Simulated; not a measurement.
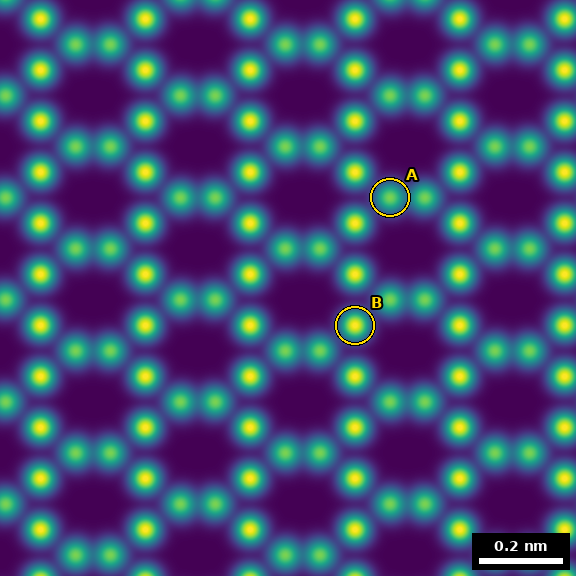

Z-contrast image of ScF3 (R-3c, No. 167) along [121]. Simulated incoherent Z contrast: every atom adds Z^1.6 spread by a probe of 0.50 Å full width; channelling and multiple scattering are left out. The display is stretched by a gamma of 0.65; percentages refer to the linear signal. Model: the geometry relaxed (final pressure about 5.6 GPa) with the program, DFT, PAW plane waves, pbe; the starting structure was generated, so it need not be a known form of this composition.

```yaml
crystal:
  lattice:
    - [5.09474, 0.00000, 0.00000]
    - [-2.54737, 4.41218, 0.00000]
    - [0.00000, 0.00000, 13.87406]
  atoms:
    - { symbol: Sc, position: [0.00000, 0.00000, 0.50000] }
    - { symbol: Sc, position: [0.66667, 0.33333, 0.33333] }
    - { symbol: F, position: [0.97874, 0.66667, 0.41667] }
    - { symbol: F, position: [0.33333, 0.31208, 0.41667] }
    - { symbol: F, position: [0.68792, 0.02126, 0.41667] }
    - { symbol: F, position: [0.35459, 0.00000, 0.25000] }
    - { symbol: F, position: [0.00000, 0.35459, 0.25000] }
    - { symbol: F, position: [0.64541, 0.64541, 0.25000] }
    - { symbol: Sc, position: [0.66667, 0.33333, 0.83333] }
    - { symbol: Sc, position: [0.33333, 0.66667, 0.66667] }
    - { symbol: F, position: [0.64541, 0.00000, 0.75000] }
    - { symbol: F, position: [0.00000, 0.64541, 0.75000] }
    - { symbol: F, position: [0.35459, 0.35459, 0.75000] }
    - { symbol: F, position: [0.02126, 0.33333, 0.58333] }
    - { symbol: F, position: [0.66667, 0.68792, 0.58333] }
    - { symbol: F, position: [0.31208, 0.97874, 0.58333] }
    - { symbol: Sc, position: [0.33333, 0.66667, 0.16667] }
    - { symbol: Sc, position: [0.00000, 0.00000, 0.00000] }
    - { symbol: F, position: [0.31208, 0.33333, 0.08333] }
    - { symbol: F, position: [0.66667, 0.97874, 0.08333] }
    - { symbol: F, position: [0.02126, 0.68792, 0.08333] }
    - { symbol: F, position: [0.68792, 0.66667, 0.91667] }
    - { symbol: F, position: [0.33333, 0.02126, 0.91667] }
    - { symbol: F, position: [0.97874, 0.31208, 0.91667] }
```

Which atoms make up the marked columns?

Answer. A: F (3 F per 16.44 Å along the beam; about 70 % of the brightest peak). B: Sc (1 Sc per 16.44 Å along the beam; the brightest kind). Brightness is counted from the darkest point of the image.

The run behind this (8 atoms in its input) took 62 s of wall time on 2 threads of Arm Neoverse N1, with a peak memory of 0.47 GiB. Launch command: `dft run input.yaml --threads 2 --pin off --max-ram 3584MiB --backend cpu --events-out ev --progress --plain --runs-dir out`. The host was shared with other jobs. The program was a development build.
